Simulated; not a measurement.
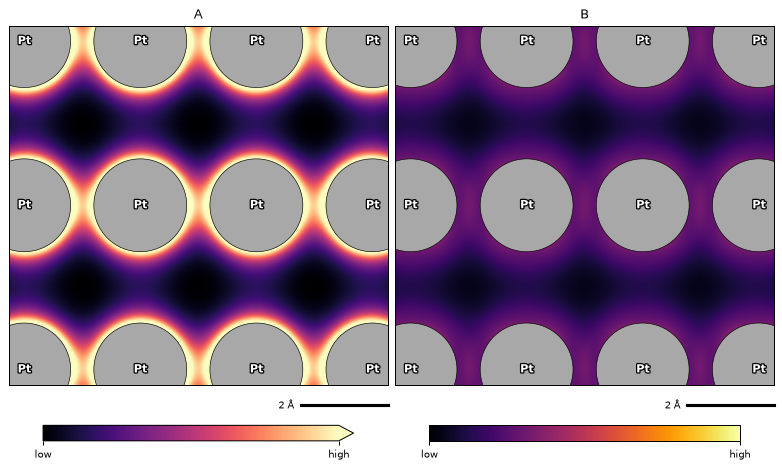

Pt: 2 fields on the (011) plane of the conventional cell, with unlabelled colour scales. Grey discs cover the atomic cores.

Space group Pm-3m; set up as Pt, simple cubic; a generated structure, not necessarily the stable one; changed on purpose from its base cell (volume × 1.04); computed pressure about −6 GPa in this cell.

All numbers below come from DFT, RPBE, plane waves (420 eV) with PAW, scalar-relativistic.

Q: Which field does each panel show? The fields are: electron localisation function and valence pseudo-density.

A: Panel A: valence pseudo-density. Panel B: electron localisation function. From the grid: Pt–Pt (2.68 Å): ρ is about 0.43 e/Å³ halfway; the ELF is about 0.30 at the midpoint; no localised pair shows between them.

Run time: the RPBE equation of state behind this took 1.3 s (wall time) on 2 threads (processor not recorded). The program was a development build.
